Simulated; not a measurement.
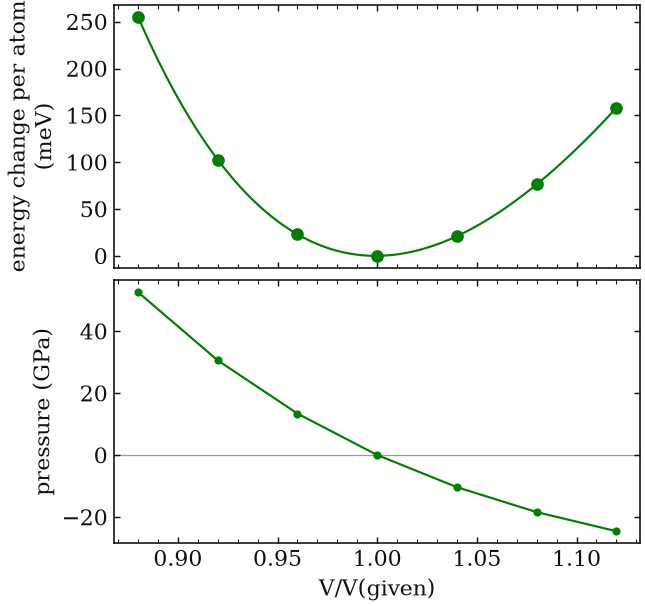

Caption: Energy change per atom and pressure against V/V(given) for Pt, space group Im-3m (No. 229).

V(given) is 14.94 Å³/atom.

A third-order Birch–Murnaghan fit gives V0 = 14.93 Å³/atom, B0 = 295 GPa and B′ = 5.3. The energy change per atom is 255 meV at V/V(given) 0.88 and 158 meV at 1.12; the lowest computed point is at V/V(given) 1.00 (0 meV), in a single well. The pressure falls from 52.61 GPa at V/V(given) 0.88 to −24.57 GPa at 1.12, and changes sign near 1.00.

Method: plane-wave DFT, scalar-relativistic PAW made under PBE with cores redone for the functional, no dispersion; the given relaxed cell is scaled uniformly, energy at zero smearing counts from the unscaled cell, pressure at the given Fermi-Dirac smearing is positive in compression. Level: LDA, no spin polarisation.

- wave cutoff: 420 eV
- smearing width: 0.1 eV
- k mesh: 16×16×16

Starting cell:
```xyz
1
Lattice="-1.5515 1.5515 1.5515 1.5515 -1.5515 1.5515 1.5515 1.5515 -1.5515" Properties=species:S:1:pos:R:3 pbc="T T T"
Pt    0.0000    0.0000    0.0000
```

Timing: 7 timed runs behind this took 0.67 to 0.99 s of wall time each (median 0.75 s), on 2 threads of Arm Neoverse V2. The hosts were shared with other jobs. The program was a development build.
